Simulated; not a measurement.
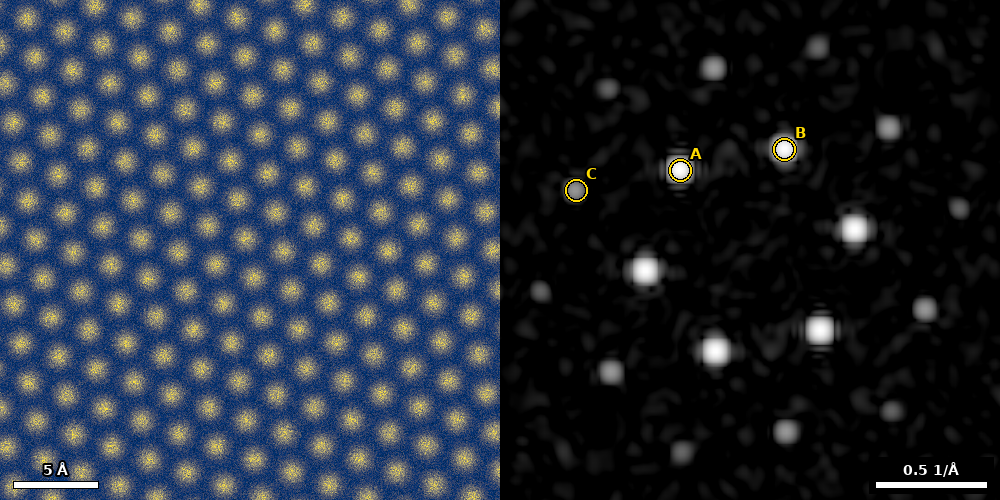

HAADF-like image of Hf (Pm-3m, No. 221) along [111]. The image is simulated as a sum over atoms of Z^1.7, blurred by a 1.12 Å probe (no channelling). The probe carries 25 % of its weight in a tail 2.5 times as wide. Shot noise was added. Atomic positions: the end point of a relaxation with DFT, PBE, plane waves (420 eV) with PAW, scalar-relativistic; the starting structure was generated, so it need not be a known form of this composition.

The right panel is the modulus of the image's Fourier transform on a logarithmic scale.

a = 2.917 Å, b = 2.917 Å, c = 2.917 Å, α = 90.00°, β = 90.00°, γ = 90.00°

Question: Index the marked spots and give their plane spacings (the zone axis points at the viewer; indices equivalent by symmetry, or all signs reversed, are as good).

Answer: A: (-1 1 0), d = 2.06 Å; B: (0 1 -1), d = 2.06 Å; C: (-2 1 1), d = 1.19 Å. A and B enclose 60°, and every spot obeys the zone law hu + kv + lw = 0 for [111].

Run time: the PBE relaxation behind this took 13 s on one thread (processor not recorded). The program was a development build.
